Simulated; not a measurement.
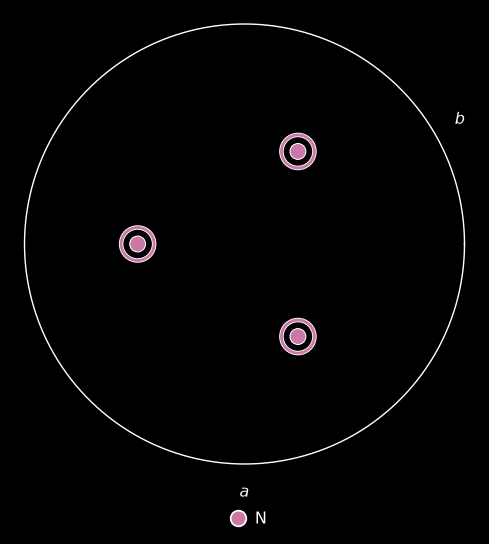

Crystal: LaN, the end point of a relaxation at fixed volume with the program, DFT PBEsol, scalar-relativistic, plane waves, PAW; the starting structure was generated, so it need not be a known form of this composition. Directions from one lanthanum atom at (0, 0, 0) to its bonded neighbours, in stereographic projection down c (filled: above the plane of the page or in it, open: below). Symmetry computed with spglib at a tolerance of 0.002 Å; standard conventional cell.

Neighbours are counted up to 3.35 Å for N.

```yaml
crystal:
  lattice:
    - [3.56792, 0.00000, 0.00000]
    - [-1.78396, 3.08991, 0.00000]
    - [0.00000, 0.00000, 3.24010]
  atoms:
    - { symbol: La, position: [0.00000, 0.00000, 0.00000] }
    - { symbol: N, position: [0.66667, 0.33333, 0.50000] }
```

**How many neighbours are there, and at what angles?**

6: 6 N at 2.62 Å. Angles between bonds: 76° (3×), 86° (6×), 134° (6×).

**What is the site's symmetry in the crystal?**

Point group -6m2 (D3h), order 12: one −6 axis, three twofold axes, four mirror planes. In P-6m2, No. 187 this is Wyckoff position 1a.

Timing: the PBEsol fixed-volume relaxation behind this (2 atoms in its input) needed 8.2 s of wall time on 4 threads (processor not recorded). The program was a development build.
